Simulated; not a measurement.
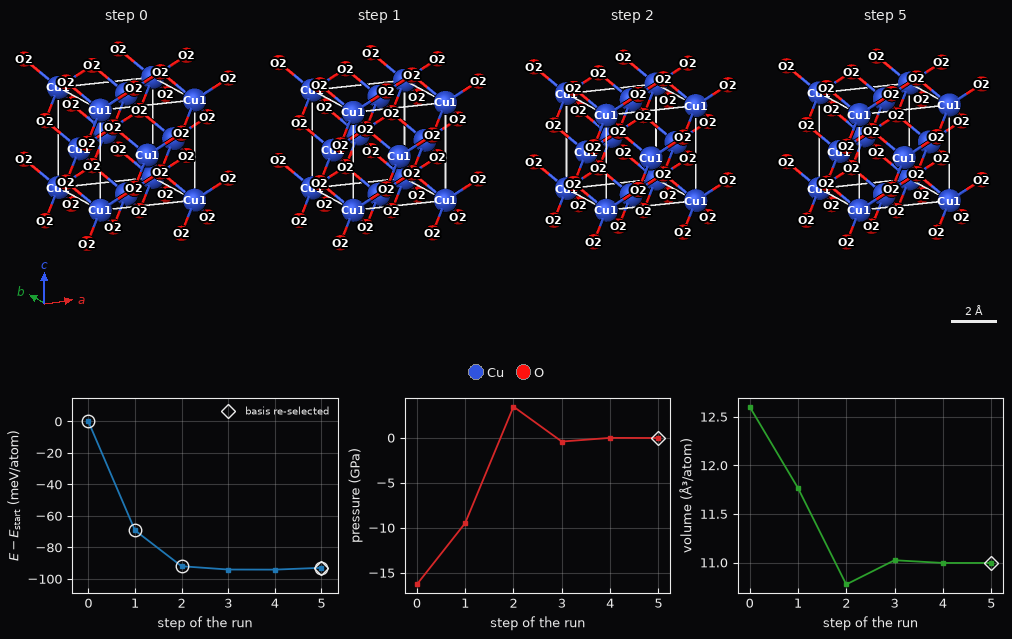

Frames of a relaxation of solid CuO (a generated structure, set up in F-43m), marked on the history of the run. The picture is a ball-and-stick view of the conventional cell (4 times the calculation's cell), seen slightly off an axis. Lengths and directions refer to the drawn axes.

The run lets cell and atoms move.

Method: Kohn-Sham DFT of a periodic cell, r2SCAN with D3(BJ), built-in PAW.

Input
```yaml
crystal:
  lattice:
    - [0.0, 2.32725273, 2.32725273]
    - [2.32725273, 0.0, 2.32725273]
    - [2.32725273, 2.32725273, 0.0]
  atoms:
    - { symbol: Cu, position: [0.0, 0.0, 0.0] }
    - { symbol: O, position: [0.25, 0.25, 0.25] }
hamiltonian:
  xc: r2scan
  pseudopotentials: { kind: paw }
  dispersion: d3bj
kpoints:
  mp_grid: { grid: [10, 10, 10] }
scf:
  occupations: { method: fermi_dirac, width: 0.05 }
output:
  forces: true
  stress: true
  eigenvalues: true
relax:
  f_tol: 0.01
  max_steps: 40
  cell: { stress_tol: 0.05 }
```

Command:
```bash
dft run input.yaml --threads 2 --pin off --max-ram 5632MiB --backend cpu --events-out ev --progress --plain --runs-dir out
```

### Describe the path.

The atoms keep their places relative to the cell (all moves are under 0.005 Å). Cell: a = b = c 4.655 → 4.447 Å (−4.4 %). Volume −12.8 %. Some distances before and after: Cu1–O2 2.015 → 1.926 Å. The space group stays F-43m (No. 216). Over 4 accepted moves (5 points after the start) the energy falls by 92.9 meV per atom. All forces vanish by symmetry, so only the cell relaxes. The pressure goes from −16.28 to −0.02 GPa. At 1 point the geometry stayed and the basis and grid were re-selected for the new cell (energy shift of 1.2 meV per atom at most each time). Cost: 14 s on 2 threads of Arm Neoverse V1, with other jobs on the host, peak memory 0.33 GiB. Energy changes below include the shifts from bases selected anew. From step 0 to 1: volume −6.6 %, energy −69.1 meV per atom. From step 1 to 2: volume −8.4 %, energy −22.8 meV per atom. From step 2 to 5: volume +2.1 %, energy −1.0 meV per atom.

| step | E − E(0), meV/atom | pressure, GPa | volume, Å³/atom | note |
| --- | --- | --- | --- | --- |
| 0 | 0.00 | -16.28 | 12.605 |  |
| 1 | -69.14 | -9.47 | 11.768 |  |
| 2 | -91.91 | 3.46 | 10.775 |  |
| 3 | -94.00 | -0.42 | 11.024 |  |
| 4 | -94.07 | 0.00 | 10.997 |  |
| 5 | -92.91 | -0.02 | 10.997 | same geometry, new basis |

Limits of the set-up: an element that often carries a moment was run without spin polarisation.
